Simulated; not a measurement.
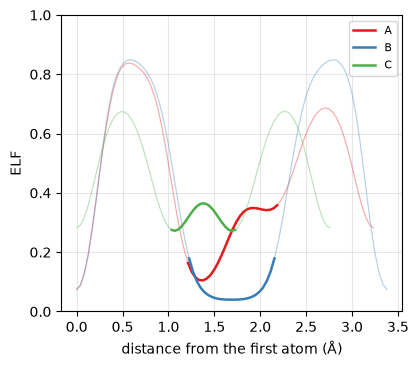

Figure 1: GdIr$_{2}$. Electron localisation function along straight lines between neighbouring atoms. Thin, pale parts lie inside the atomic spheres.

Space group Fd-3m; built by placing these elements on a known structure type; computed pressure about −12 GPa in this cell; site moments Gd: +7.0 μB (×8) in one cell of 24 atoms, with smaller moments on Ir (up to −0.05 μB) (parallel moments (a ferromagnetic arrangement) in this solution); spin-polarised.

Method: DFT, PAW plane waves, PBE.

Core electrons are frozen (PAW), and the valence fields are smoothed inside the atomic spheres.

```yaml
crystal:
  lattice:
    - [7.80573, 0.00000, 0.00000]
    - [0.00000, 7.80573, 0.00000]
    - [0.00000, 0.00000, 7.80573]
  atoms:
    - { symbol: Gd, position: [0.50000, 0.00000, 0.00000] }
    - { symbol: Gd, position: [0.00000, 0.50000, 0.00000] }
    - { symbol: Gd, position: [0.00000, 0.00000, 0.50000] }
    - { symbol: Gd, position: [0.50000, 0.50000, 0.50000] }
    - { symbol: Gd, position: [0.75000, 0.25000, 0.25000] }
    - { symbol: Gd, position: [0.25000, 0.75000, 0.25000] }
    - { symbol: Gd, position: [0.25000, 0.25000, 0.75000] }
    - { symbol: Gd, position: [0.75000, 0.75000, 0.75000] }
    - { symbol: Ir, position: [0.12500, 0.12500, 0.12500] }
    - { symbol: Ir, position: [0.62500, 0.62500, 0.12500] }
    - { symbol: Ir, position: [0.62500, 0.12500, 0.62500] }
    - { symbol: Ir, position: [0.12500, 0.62500, 0.62500] }
    - { symbol: Ir, position: [0.12500, 0.37500, 0.37500] }
    - { symbol: Ir, position: [0.62500, 0.87500, 0.37500] }
    - { symbol: Ir, position: [0.62500, 0.37500, 0.87500] }
    - { symbol: Ir, position: [0.12500, 0.87500, 0.87500] }
    - { symbol: Ir, position: [0.37500, 0.37500, 0.12500] }
    - { symbol: Ir, position: [0.87500, 0.87500, 0.12500] }
    - { symbol: Ir, position: [0.87500, 0.37500, 0.62500] }
    - { symbol: Ir, position: [0.37500, 0.87500, 0.62500] }
    - { symbol: Ir, position: [0.37500, 0.12500, 0.37500] }
    - { symbol: Ir, position: [0.87500, 0.62500, 0.37500] }
    - { symbol: Ir, position: [0.87500, 0.12500, 0.87500] }
    - { symbol: Ir, position: [0.37500, 0.62500, 0.87500] }
```

Question: Which curve belongs to which contact (Gd–Gd, Gd–Ir and Ir–Ir)? The first atom named is at distance zero.

Answer: Curve A: Gd–Ir (3.24 Å): the ELF is about 0.20 at the midpoint (no localised pair shows between them). Curve B: Gd–Gd (3.38 Å): the ELF is about 0.05 at the midpoint: no shared electron pair shows on this line. Curve C: Ir–Ir (2.76 Å): the ELF is about 0.35 at the midpoint.

Run time: the run behind this (6 atoms in its input) took 55 s of wall time on one thread (processor not recorded). The program was a development build.
